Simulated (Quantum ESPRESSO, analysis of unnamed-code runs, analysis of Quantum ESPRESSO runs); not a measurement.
**S on a Se site in ZnSe: local vibrational mode, LDA (Quantum ESPRESSO)**

Aim: the local vibrational mode of the S on a Se site in ZnSe, to be set beside the measurement. Set-up: LDA, GBRV 1.5 LDA, 32-site cell, LDA lattice, k: 2x2x2 shifted. The model is a cell of 32 host atoms with 1 Se taken out and 1 S put in. The frequencies come from force constants among the defect atom and its neighbours, with the masses of the isotopes named. A local or semilocal functional is the cheapest first rung.

What was measured. Threefold local mode of S: 297 cm⁻¹, by Infrared reflectivity with Kramers-Kronig analysis (ZnSe with ~1% S) (“Optical Studies of Lattice Vibration in II-VI Semiconducting Compounds”, 1968, M. Balkanski). The calculation is set beside it at the end.

Main program and level: Quantum ESPRESSO 7.5; Quantum ESPRESSO plane-wave DFT, LDA, GBRV 1.5 LDA potentials; relaxation of all atoms of a defect supercell.

### 1. The starting structure

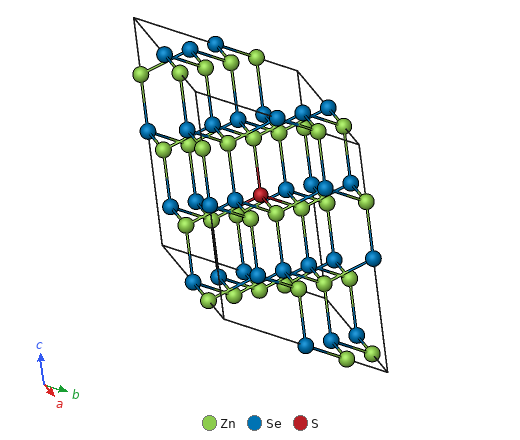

Start, viewed slightly off an axis; zinc green, selenium blue, sulfur red. Some periodic images of atoms are drawn too.

The cell holds 32 atoms: 16 Zn, 15 Se and 1 S. Its edges and angles: a = 9.636 Å, b = 9.636 Å, c = 9.636 Å, α = 109.5°, β = 109.5°, γ = 109.5°. It derives from ZnSe (space group F-43m). Nearest the centre at fractional (0.500, 0.750, 0.500): S28 at 0.00 Å, Zn7 at 2.41 Å, Zn12 at 2.41 Å, Zn16 at 2.41 Å, Zn9 at 2.41 Å, Se19 at 3.93 Å, Se25 at 3.93 Å, Se21 at 3.93 Å.

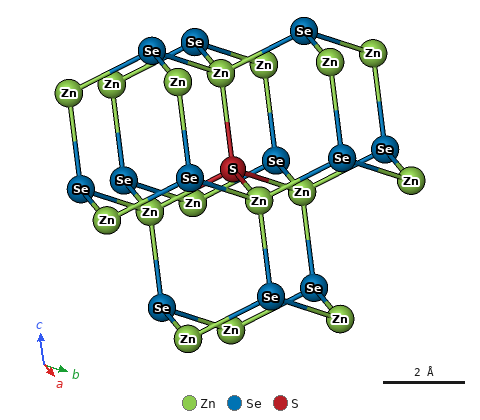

The atoms within 5 Å of the centre.

The host's primitive cell comes from a first run (Quantum ESPRESSO plane-wave DFT, LDA, GBRV 1.5 LDA potentials; relaxation of cell and atoms of a defect-free cell): vectors of 3.934, 3.934 and 3.934 Å. That is 21.52 Å³ an atom, 5.4 % under the diffraction cell's volume. The supercell is built on it.

### 2. Relaxation, charge 0

Every later number rests on the structure around the defect, so the atoms are relaxed at the host's lattice first.

File pw.in:

```
&CONTROL
  calculation = 'relax'
  prefix = 'pwscf'
  outdir = './tmp'
  pseudo_dir = './pseudo'
  tprnfor = .true.
  disk_io = 'low'
  nstep = 70
  forc_conv_thr = 0.00039
  etot_conv_thr = 0.0001
/
&SYSTEM
  ibrav = 0
  nat = 32
  ntyp = 3
  ecutwfc = 45
  ecutrho = 360
  nbnd = 212
  occupations = 'smearing'
  smearing = 'fd'
  degauss = 0.00073499
/
&ELECTRONS
  conv_thr = 3d-08
  electron_maxstep = 100
  mixing_beta = 0.5
/
&IONS
  ion_dynamics = 'bfgs'
/
ATOMIC_SPECIES
Zn    65.3800 zn_lda_v1.uspp.F.UPF
Se    78.9710 se_lda_v1.uspp.F.UPF
S     32.0600 s_lda_v1.4.uspp.F.UPF
CELL_PARAMETERS angstrom
  -5.5632199629    5.5632199629   -5.5632199629
   5.5632199629    5.5632199629    5.5632199629
   5.5632199629   -5.5632199629   -5.5632199629
ATOMIC_POSITIONS crystal
Zn     0.0000000000    0.0000000000    0.0000000000
Zn     0.0000000000    0.2500000000    0.7500000000
Zn     0.0000000000    0.5000000000    0.5000000000
Zn     0.0000000000    0.7500000000    0.2500000000
Zn     0.2500000000    0.0000000000    0.7500000000
Zn     0.2500000000    0.2500000000    0.5000000000
Zn     0.2500000000    0.5000000000    0.2500000000
Zn     0.2500000000    0.7500000000    0.0000000000
Zn     0.5000000000    0.0000000000    0.5000000000
Zn     0.5000000000    0.2500000000    0.2500000000
Zn     0.5000000000    0.5000000000    0.0000000000
Zn     0.5000000000    0.7500000000    0.7500000000
Zn     0.7500000000    0.0000000000    0.2500000000
Zn     0.7500000000    0.2500000000    0.0000000000
Zn     0.7500000000    0.5000000000    0.7500000000
Zn     0.7500000000    0.7500000000    0.5000000000
Se     0.0000000000    0.0000000000    0.7500000000
Se     0.0000000000    0.2500000000    0.5000000000
Se     0.0000000000    0.5000000000    0.2500000000
Se     0.0000000000    0.7500000000    0.0000000000
Se     0.2500000000    0.0000000000    0.5000000000
Se     0.2500000000    0.2500000000    0.2500000000
Se     0.2500000000    0.5000000000    0.0000000000
Se     0.2500000000    0.7500000000    0.7500000000
Se     0.5000000000    0.0000000000    0.2500000000
Se     0.5000000000    0.2500000000    0.0000000000
Se     0.5000000000    0.5000000000    0.7500000000
S      0.5000000000    0.7500000000    0.5000000000
Se     0.7500000000    0.0000000000    0.0000000000
Se     0.7500000000    0.2500000000    0.7500000000
Se     0.7500000000    0.5000000000    0.5000000000
Se     0.7500000000    0.7500000000    0.2500000000
K_POINTS automatic
2 2 2 1 1 1
```

On the command line:

```sh
$ OMP_NUM_THREADS=1 mpirun -n 4 pw.x -nk 2 -in pw.in > pw.out
```

Log:

```text
This program is part of the open-source Quantum ESPRESSO suite
     for quantum simulation of materials; please cite
         "P. Giannozzi et al., J. Phys.:Condens. Matter 21 395502 (2009);
         "P. Giannozzi et al., J. Phys.:Condens. Matter 29 465901 (2017);
         "P. Giannozzi et al., J. Chem. Phys. 152 154105 (2020);
          URL
     in publications or presentations arising from this work. More details at

     Message from routine setup:
     using ibrav=0 with symmetry is DISCOURAGED, use correct ibrav instead

     K-points division:     npool     =       2
     Subspace diagonalization in iterative solution of the eigenvalue problem:
     a serial algorithm will be used

     --------------------
     sticks:   dense  smooth     PW     G-vecs:    dense   smooth      PW
     Min        4471    2233    605               267957    94752   13257
     Max        4472    2234    606               267958    94753   13258
     Sum        8943    4467   1211               535915   189505   26515

     Using Slab Decomposition

     bravais-lattice index     =            0
     lattice parameter (alat)  =      18.2090  a.u.
     unit-cell volume          =    4647.6700 (a.u.)^3
     number of atoms/cell      =           32
     number of atomic types    =            3
     number of electrons       =       416.00
     number of Kohn-Sham states=          212
     kinetic-energy cutoff     =      45.0000  Ry
     charge density cutoff     =     360.0000  Ry
     scf convergence threshold =      3.0E-08
     mixing beta               =       0.5000
     number of iterations used =            8  plain     mixing
     energy convergence thresh.=      1.0E-04
     force convergence thresh. =      3.9E-04
     Exchange-correlation=  SLA  PZ   NOGX NOGC
                           (   1   1   0   0   0   0   0)
     nstep                     =           70

     celldm(1)=  18.208984  celldm(2)=   0.000000  celldm(3)=   0.000000
     celldm(4)=   0.000000  celldm(5)=   0.000000  celldm(6)=   0.000000

     crystal axes: (cart. coord. in units of alat)
               a(1) = (  -0.577350   0.577350  -0.577350 )
               a(2) = (   0.577350   0.577350   0.577350 )
               a(3) = (   0.577350  -0.577350  -0.577350 )

     reciprocal axes: (cart. coord. in units 2 pi/alat)
               b(1) = (  0.000000  0.866025 -0.866025 )
               b(2) = (  0.866025  0.866025 -0.000000 )
               b(3) = (  0.866025  0.000000 -0.866025 )

     PseudoPot. # 1 for Zn read from file:
     zn_lda_v1.uspp.F.UPF
     Pseudo is Ultrasoft, Zval = 20.0
     Generated by new atomic code, or converted to UPF format
     Using radial grid of  943 points,  6 beta functions with:
                l(1) =   0
                l(2) =   0
                l(3) =   1
                l(4) =   1
                l(5) =   2
                l(6) =   2
     Q(r) pseudized with  8 coefficients,  rinner =    1.100   1.100   1.100
                                                       1.100   1.100

     PseudoPot. # 2 for Se read from file:
     se_lda_v1.uspp.F.UPF
     Pseudo is Ultrasoft + core correction, Zval =  6.0
     Generated by new atomic code, or converted to UPF format
     Using radial grid of  877 points,  6 beta functions with:
                l(1) =   0
                l(2) =   0
                l(3) =   1
                l(4) =   1
                l(5) =   2
                l(6) =   2
     Q(r) pseudized with  8 coefficients,  rinner =    1.300   1.300   1.300
                                                       1.300   1.300

     PseudoPot. # 3 for S  read from file:
     s_lda_v1.4.uspp.F.UPF
     Pseudo is Ultrasoft + core correction, Zval =  6.0
     Generated by new atomic code, or converted to UPF format
     Using radial grid of  907 points,  6 beta functions with:
                l(1) =   0
                l(2) =   0
                l(3) =   1
                l(4) =   1
                l(5) =   2
                l(6) =   2
     Q(r) pseudized with  8 coefficients,  rinner =    1.300   1.300   1.300
                                                       1.300   1.300

     atomic species   valence    mass     pseudopotential
     Zn               20.00    65.38000     Zn( 1.00)
     Se                6.00    78.97100     Se( 1.00)
     S                 6.00    32.06000     S ( 1.00)

     24 Sym. Ops. (no inversion) found (22 have fractional translation)

   Cartesian axes

     site n.     atom                  positions (alat units)
         1        Zn     tau(   1) = (   0.0000000   0.0000000   0.0000000  )
         2        Zn     tau(   2) = (   0.5773503  -0.2886751  -0.2886751  )
         3        Zn     tau(   3) = (   0.5773503   0.0000000   0.0000000  )
         4        Zn     tau(   4) = (   0.5773503   0.2886751   0.2886751  )
         5        Zn     tau(   5) = (   0.2886751  -0.2886751  -0.5773503  )
         6        Zn     tau(   6) = (   0.2886751   0.0000000  -0.2886751  )
         7        Zn     tau(   7) = (   0.2886751   0.2886751   0.0000000  )
         8        Zn     tau(   8) = (   0.2886751   0.5773503   0.2886751  )
         9        Zn     tau(   9) = (   0.0000000   0.0000000  -0.5773503  )
        10        Zn     tau(  10) = (   0.0000000   0.2886751  -0.2886751  )
        11        Zn     tau(  11) = (   0.0000000   0.5773503   0.0000000  )
        12        Zn     tau(  12) = (   0.5773503   0.2886751  -0.2886751  )
        13        Zn     tau(  13) = (  -0.2886751   0.2886751  -0.5773503  )
        14        Zn     tau(  14) = (  -0.2886751   0.5773503  -0.2886751  )
        15        Zn     tau(  15) = (   0.2886751   0.2886751  -0.5773503  )
        16        Zn     tau(  16) = (   0.2886751   0.5773503  -0.2886751  )
        17        Se     tau(  17) = (   0.4330127  -0.4330127  -0.4330127  )
        18        Se     tau(  18) = (   0.4330127  -0.1443376  -0.1443376  )
        19        Se     tau(  19) = (   0.4330127   0.1443376   0.1443376  )
        20        Se     tau(  20) = (   0.4330127   0.4330127   0.4330127  )
        21        Se     tau(  21) = (   0.1443376  -0.1443376  -0.4330127  )
        22        Se     tau(  22) = (   0.1443376   0.1443376  -0.1443376  )
        23        Se     tau(  23) = (   0.1443376   0.4330127   0.1443376  )
        24        Se     tau(  24) = (   0.7216878   0.1443376  -0.1443376  )
        25        Se     tau(  25) = (  -0.1443376   0.1443376  -0.4330127  )
        26        Se     tau(  26) = (  -0.1443376   0.4330127  -0.1443376  )
[...]
estimated scf accuracy    <       0.00000005 Ry

     iteration #  5     ecut=    45.00 Ry     beta= 0.50
     Davidson diagonalization with overlap
     ethr =  1.25E-11,  avg # of iterations =  5.0

     total energy              =   -8053.34290183 Ry
     estimated scf accuracy    <          5.6E-09 Ry

     iteration #  6     ecut=    45.00 Ry     beta= 0.50
     Davidson diagonalization with overlap
     ethr =  1.35E-12,  avg # of iterations =  5.0

     End of self-consistent calculation

          k = 0.4330 0.4330-0.4330 ( 23608 PWs)   bands (ev):

  -117.8937-117.8937-117.8937-117.8937-117.8549-117.8549-117.8549-117.8549
  -117.8549-117.8549-117.8549-117.8549-117.8549-117.8549-117.8549-117.8549
[...]
9.3586   9.4263   9.4263   9.4263

          k = 0.0000 0.4330 0.0000 ( 23690 PWs)   bands (ev):

  -117.8937-117.8937-117.8937-117.8937-117.8549-117.8549-117.8549-117.8549
  -117.8549-117.8549-117.8549-117.8549-117.8549-117.8549-117.8549-117.8549
[...]
9.4528   9.6863   9.9967  10.0729

     the Fermi energy is     8.1703 ev

!    total energy              =   -8053.34290183 Ry
     estimated scf accuracy    <          2.6E-10 Ry
     smearing contrib. (-TS)   =       0.00000000 Ry
     internal energy E=F+TS    =   -8053.34290183 Ry

     The total energy is F=E-TS. E is the sum of the following terms:
     one-electron contribution =   -7418.84456324 Ry
     hartree contribution      =    3812.65401075 Ry
     xc contribution           =   -1113.41633316 Ry
     ewald contribution        =   -3333.73601618 Ry

     convergence has been achieved in   6 iterations

     Forces acting on atoms (cartesian axes, Ry/au):

[...]
Total force =     0.005396     Total SCF correction =     0.000094
     Energy error            =      1.0E-04 Ry
     Gradient error          =      7.1E-04 Ry/Bohr

     number of scf cycles    =   8
     number of bfgs steps    =   7

     energy             old  =   -8053.3427992093 Ry
     energy             new  =   -8053.3429018275 Ry

     CASE: energy            _new < energy            _old

     new trust radius        =       0.0063082425 bohr
     new conv_thr            =       0.0000000003 Ry

ATOMIC_POSITIONS (crystal)
[...]
NEW-OLD atomic charge density approx. for the potential

     Self-consistent Calculation

     iteration #  1     ecut=    45.00 Ry     beta= 0.50
     Davidson diagonalization with overlap
     ethr =  1.00E-06,  avg # of iterations =  4.0

     Threshold (ethr) on eigenvalues was too large:
     Diagonalizing with lowered threshold

     Davidson diagonalization with overlap
     ethr =  3.60E-09,  avg # of iterations =  7.5

     total energy              =   -8053.34296776 Ry
     estimated scf accuracy    <       0.00002242 Ry

     iteration #  2     ecut=    45.00 Ry     beta= 0.50
     Davidson diagonalization with overlap
     ethr =  5.39E-09,  avg # of iterations =  3.0

     total energy              =   -8053.34297266 Ry
     estimated scf accuracy    <       0.00000770 Ry

     iteration #  3     ecut=    45.00 Ry     beta= 0.50
     Davidson diagonalization with overlap
     ethr =  1.85E-09,  avg # of iterations =  3.0

     total energy              =   -8053.34297320 Ry
     estimated scf accuracy    <       0.00000069 Ry

     iteration #  4     ecut=    45.00 Ry     beta= 0.50
     Davidson diagonalization with overlap
     ethr =  1.66E-10,  avg # of iterations =  3.5

     total energy              =   -8053.34297328 Ry
     estimated scf accuracy    <       0.00000012 Ry

     iteration #  5     ecut=    45.00 Ry     beta= 0.50
     Davidson diagonalization with overlap
     ethr =  2.97E-11,  avg # of iterations =  5.0

     total energy              =   -8053.34297330 Ry
     estimated scf accuracy    <       0.00000001 Ry

     iteration #  6     ecut=    45.00 Ry     beta= 0.50
     Davidson diagonalization with overlap
     ethr =  3.07E-12,  avg # of iterations =  5.5

     total energy              =   -8053.34297330 Ry
     estimated scf accuracy    <          6.4E-10 Ry

     iteration #  7     ecut=    45.00 Ry     beta= 0.50
     Davidson diagonalization with overlap
     ethr =  1.54E-13,  avg # of iterations =  6.0

     End of self-consistent calculation

          k = 0.4330 0.4330-0.4330 ( 23608 PWs)   bands (ev):

  -117.8954-117.8954-117.8954-117.8954-117.8541-117.8541-117.8541-117.8541
  -117.8541-117.8541-117.8541-117.8541-117.8541-117.8541-117.8541-117.8541
[...]
9.3615   9.4258   9.4258   9.4258

          k = 0.0000 0.4330 0.0000 ( 23690 PWs)   bands (ev):

  -117.8954-117.8954-117.8954-117.8954-117.8541-117.8541-117.8541-117.8541
  -117.8541-117.8541-117.8541-117.8541-117.8541-117.8541-117.8541-117.8541
[...]
0.3165   0.3216   0.3280   0.3280   0.3295   0.3412   0.3554   0.3554
     0.3588   0.3625   0.5089   0.5093   0.5093   0.5132   0.5594   0.5635
     1.6060   1.6060   1.6078   1.6706   1.6944   1.6944   1.7962   1.8281
     1.8281   1.8423   2.3349   3.0990   3.1220   3.1220   3.1392   3.4208
     3.4208   3.4253   3.4784   3.9871   3.9920   3.9920   4.0436   4.5613
     4.5613   4.6886   4.7344   4.7344   4.8104   4.8189   4.8189   4.8264
     4.8460   4.8606   4.9026   4.9026   4.9345   5.3145   5.6357   5.6569
     5.6569   5.7045   5.7489   5.7489   5.7684   5.7941   6.2427   6.2427
     9.4534   9.6857   9.9995  10.0717

     the Fermi energy is     8.1691 ev

!    total energy              =   -8053.34297330 Ry
     estimated scf accuracy    <          7.5E-11 Ry
     smearing contrib. (-TS)   =       0.00000000 Ry
     internal energy E=F+TS    =   -8053.34297330 Ry

     The total energy is F=E-TS. E is the sum of the following terms:
     one-electron contribution =   -7418.78045795 Ry
     hartree contribution      =    3812.62411691 Ry
     xc contribution           =   -1113.41608753 Ry
     ewald contribution        =   -3333.77054474 Ry

     convergence has been achieved in   7 iterations

     Forces acting on atoms (cartesian axes, Ry/au):

[...]
atom   25 type  2   force =    -0.00017567    0.00008219    0.00008219
     atom   26 type  2   force =     0.00000000    0.00000000   -0.00000000
     atom   27 type  2   force =    -0.00017567   -0.00008219   -0.00008219
     atom   28 type  3   force =    -0.00000000   -0.00000000    0.00000000
     atom   29 type  2   force =     0.00008219    0.00017567   -0.00008219
     atom   30 type  2   force =     0.00008219    0.00008219   -0.00017567
     atom   31 type  2   force =    -0.00008219   -0.00017567   -0.00008219
     atom   32 type  2   force =    -0.00008219    0.00008219    0.00017567

     Total force =     0.001680     Total SCF correction =     0.000053
     Energy error            =      7.1E-05 Ry
     Gradient error          =      3.0E-04 Ry/Bohr

     bfgs converged in   9 scf cycles and   8 bfgs steps
     (criteria: energy <  1.0E-04 Ry, force <  3.9E-04 Ry/Bohr)

     End of BFGS Geometry Optimization

     Final energy             =   -8053.3429733035 Ry

     File ./tmp/pwscf.bfgs deleted, as requested
Begin final coordinates

ATOMIC_POSITIONS (crystal)
[...]
Se               0.5000000000       -0.0008386564        0.2517812841
Se               0.5000000000        0.2500000000        0.0000000000
Se               0.5000000000        0.5017812841        0.7491613436
S                0.5000000000        0.7500000000        0.5000000000
Se               0.7482187159       -0.0017812841       -0.0026199405
Se               0.7482187159        0.2473800595        0.7482187159
Se               0.7491613436        0.5017812841        0.5000000000
Se               0.7491613436        0.7500000000        0.2517812841
End final coordinates

=------------------------------------------------------------------------------=
   JOB DONE.
=------------------------------------------------------------------------------=
```

Elapsed: 22 min, on 4 MPI ranks of Arm Neoverse V1, shared host; peak memory 3.1 GiB.

(Continued in part 2 of 2.)

[Logs are printed without paths, hosts, clocks, repeated set-up lines and the standing remarks that a program may print on its own settings, such as how far it seeks lower states.]

[Hosts, paths, dates, database ids (printed as entryN), source tags and the programs' standing remarks are cut or masked in the printed files.]

[For some hosts the program warned that the k-mesh of the response run may be too coarse for force constants and the static dielectric constant; such warnings are not shown here.]
